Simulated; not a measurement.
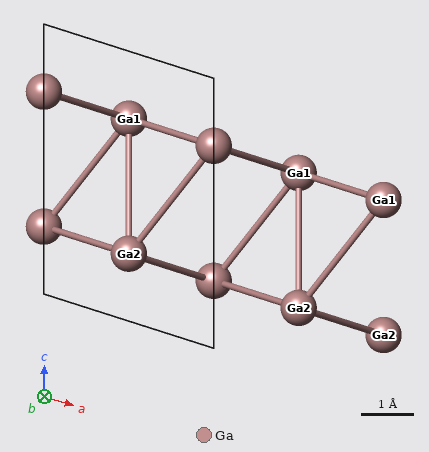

This is the input geometry for a relaxation of solid Ga (a generated structure, set up in C2/c). A ball-and-stick model of the conventional cell (2 times the calculation's cell), repeated 2 × 1 × 1 with one cell outlined, seen along the b axis. Lengths and directions refer to the drawn axes.

Method: DFT PBE, scalar-relativistic, plane waves, PAW.

Input file:
```yaml
crystal:
  lattice:
    - [1.7416049935, -2.1980789533, -0.0235099735]
    - [1.7416049935, 2.1980789533, -0.0235099735]
    - [-1.5361468815, 0.0, 5.0465052679]
  atoms:
    - { symbol: Ga, position: [0.8708889489, 0.1291110511, 0.75] }
    - { symbol: Ga, position: [0.1291110511, 0.8708889489, 0.25] }
basis:
  ecutwfc: 420
kpoints:
  mp_grid: { grid: [20, 20, 12] }
hamiltonian:
  xc: pbe
scf:
  occupations: { method: fermi_dirac, width: 0.15 }
output:
  forces: true
  stress: true
  eigenvalues: true
relax:
  adjacent_minimum: "off"
  f_tol: 0.001
  max_steps: 60
  cell: { stress_tol: 0.01 }
```

Run as
```bash
dft run input.yaml --threads 1 --pin off --max-ram 2560MiB --backend cpu --events-out ev --progress --plain --runs-dir out
```

What does the optimiser find from here?

Answer. The atoms keep their places relative to the cell (all moves are under 0.005 Å). The drawn cell changes as follows: a 3.484 → 3.492 Å (+0.3 %), b 4.396 → 4.375 Å (−0.5 %), c 5.275 → 5.289 Å (+0.3 %), β 107.7° → 107.5°; the volume changes by +0.2 %. Near-neighbour distances that change, for instance: Ga1–Ga2 2.886 → 2.897 Å, Ga1–Ga1 2.805 → 2.799 Å. The space group stays C2/c (No. 15). The energy falls by 0.1 meV per atom in 5 accepted moves (6 points after the start). The largest force component goes from 0.0016 to under 0.0001 eV/Å. Pressure: 0.10 GPa at the start and 0.00 GPa at the end. The SCF was repeated once at an unchanged geometry on a basis and grid sized afresh for the cell, which shifted the energy by less than 0.05 meV per atom at most. The run took 5.4 min on 1 thread of Arm Neoverse V1, on a shared host, peak memory 0.97 GiB.

Final geometry:

```xyz
2
Lattice="1.7460 -2.1877 -0.0199 1.7460 2.1877 -0.0199 -1.5294 0.0000 5.0635" Properties=species:S:1:pos:R:3 pbc="T T T"
Ga    0.5990   -1.6235    3.7777
Ga    1.3637    1.6235    1.2460
```
